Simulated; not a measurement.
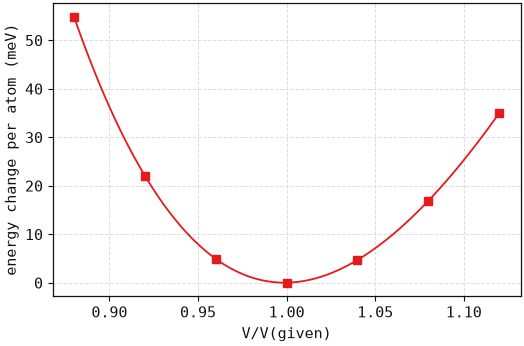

The figure shows the energy change per atom against V/V(given).

Method: plane-wave DFT, scalar-relativistic PAW made under PBE with cores redone for the functional, no dispersion; the given relaxed cell is scaled uniformly, energy at zero smearing counts from the unscaled cell, pressure at the given Fermi-Dirac smearing is positive in compression. Level: PBE, no spin polarisation.

For which of these solids was it computed?
A. B, Im-3m (No. 229), 6.1 Å³/atom
B. Mn, Fd-3m (No. 227), 15.2 Å³/atom
C. I, Cmce (No. 64), 50.8 Å³/atom

C, I: energy change per atom from 0.00 meV to 54.84 meV, V0 50.73 Å³/atom, B0 18.9 GPa. The others give: Mn, energy change per atom from 0 meV to 122 meV, V0 15.17 Å³/atom, B0 146 GPa; B, energy change per atom from 0.00 meV to 77.18 meV, V0 6.138 Å³/atom, B0 225 GPa.

For I, limits of the calculation: bonds stretch with the cell, so the curve is stiffer than the relaxed crystal; no dispersion: the cell expands far past the measured one.

For Mn, limits of the calculation: held non-magnetic: a magnetic state may lie lower.

Cost: 21 timed runs behind this (PBE equation of state) took 1.3 to 18 s of wall time each (median 8.3 s), on one thread (processor not recorded). The program was a development build.
